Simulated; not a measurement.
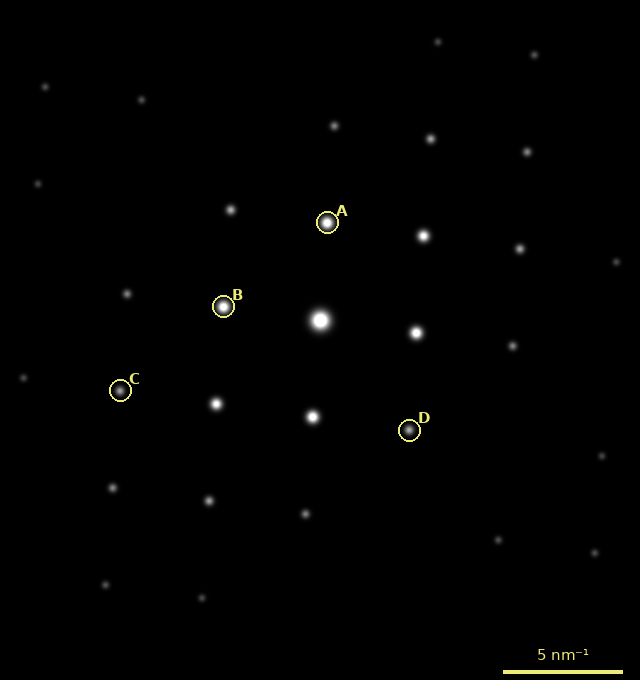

Computed electron diffraction pattern, 200 kV, single scattering only, B = 1 Å². The zone axis points towards the electron source and the pattern is seen from the source side.

Cl, space group P6_3/mmc (No. 194), a = 3.55 Å, c = 3.99 Å (hexagonal axes). Structure: the geometry relaxed with DFT r2SCAN, scalar-relativistic, plane waves, PAW; the starting structure was generated, so it need not be a known form of this composition.

```cif
data_structure
_symmetry_space_group_name_H-M 'P6_3/mmc'
_symmetry_Int_Tables_number 194
_cell_length_a 3.5547
_cell_length_b 3.5547
_cell_length_c 3.9880
_cell_angle_alpha 90.000
_cell_angle_beta 90.000
_cell_angle_gamma 120.000
_cell_volume 43.64
loop_
_atom_site_label
_atom_site_type_symbol
_atom_site_symmetry_multiplicity
_atom_site_Wyckoff_symbol
_atom_site_fract_x
_atom_site_fract_y
_atom_site_fract_z
_atom_site_occupancy
Cl1 Cl 2 c 0.33333 0.66667 0.25000 1
```

Spot A is indexed -1 1 1 and spot B 0 -1 1.

What are the indices of the remaining marked spots?

Answer. C = −A + 2B = 1 -3 1 (d = 1.117 Å). D = −A − B = 1 0 -2 (d = 1.674 Å).

Find the zone axis.

Answer. The cross product of A and B is parallel to [211]; every spot obeys hu + kv + lw = 0.

What are the spacings of A and B and the angle between them?

Answer. d(A) = 2.437 Å, d(B) = 2.437 Å, and the angle is 86.6°.

Time and hardware: the r2SCAN cell relaxation behind this (2 atoms in its input) took 2.8 min of wall time on one thread (processor not recorded). The program was a development build.
